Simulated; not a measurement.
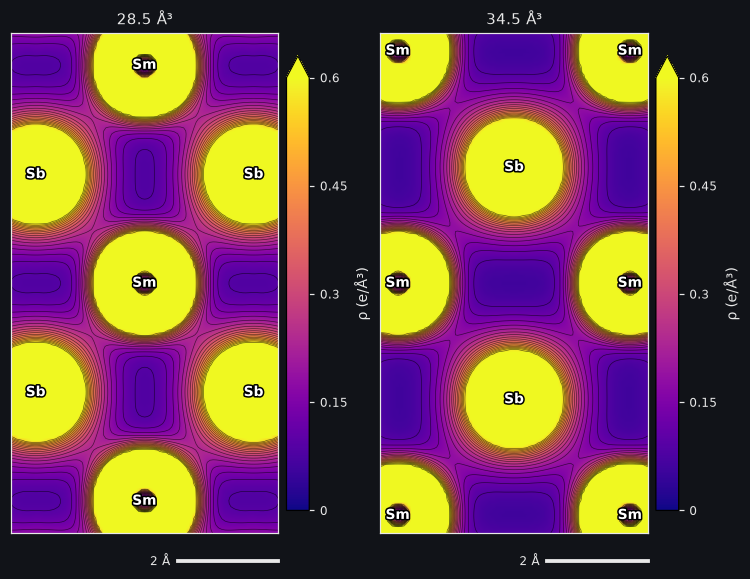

SmSb. The valence electron density of cells scaled evenly to different volumes (given per atom above each panel), on the (110) plane of each (indices in the axes of the cell below), at one length scale and on one colour scale.

A generated structure, not necessarily the stable one; computed without spin polarisation; no Hubbard U on the f states and no spin–orbit coupling.

These are results of DFT PBE, scalar-relativistic, plane waves, PAW; 4f electrons in the core of a trivalent norm-conserving potential, not measurements.

In a pseudopotential calculation such maps are meaningful between the atoms, not at the nuclei.

The largest cell:

```cif
data_structure
_symmetry_space_group_name_H-M 'P 1'
_symmetry_Int_Tables_number 1
_cell_length_a 4.6026
_cell_length_b 4.6026
_cell_length_c 4.6026
_cell_angle_alpha 60.000
_cell_angle_beta 60.000
_cell_angle_gamma 60.000
_cell_volume 68.94
loop_
_atom_site_label
_atom_site_type_symbol
_atom_site_fract_x
_atom_site_fract_y
_atom_site_fract_z
_atom_site_occupancy
Sm1 Sm 0.50000 0.50000 0.50000 1
Sb1 Sb 0.00000 0.00000 0.00000 1
```

| volume (Å³/atom) | Sm–Sb contact in the plane (Å) | ρ at its midpoint (e/Å³) | pressure (GPa) | 
| --- | --- | --- | --- |
| 28.52 | 3.055 | 0.242 | 6.7 | 
| 29.46 | 3.088 | ? | ? | 
| 34.47 | 3.255 | 0.188 | −4.6 | 

Q: Estimate the missing row, and compare with the calculation.

A: Over the known rows ln ρ falls by 1.26 per Å of Sm–Sb distance (the line through the two), which gives 0.232 e/Å³ at 3.088 Å; the calculation gives 0.232 e/Å³. For the pressure, a straight line in volume between the neighbouring rows gives 4.9 GPa; the calculation gives 4.1, lower because pressure rises ever faster on compression.

Timing: 3 timed runs behind this (PBE single point; inputs of 2 atoms) needed 4.8 to 6.7 s of wall time each, on one thread of Intel Xeon 6975P-C (Granite Rapids). Launch command: `dft run input.yaml --threads 1 --pin off --max-ram 2816MiB --backend cpu --events-out ev --progress --plain --runs-dir out`. The hosts were shared with other jobs. The program was a development build.
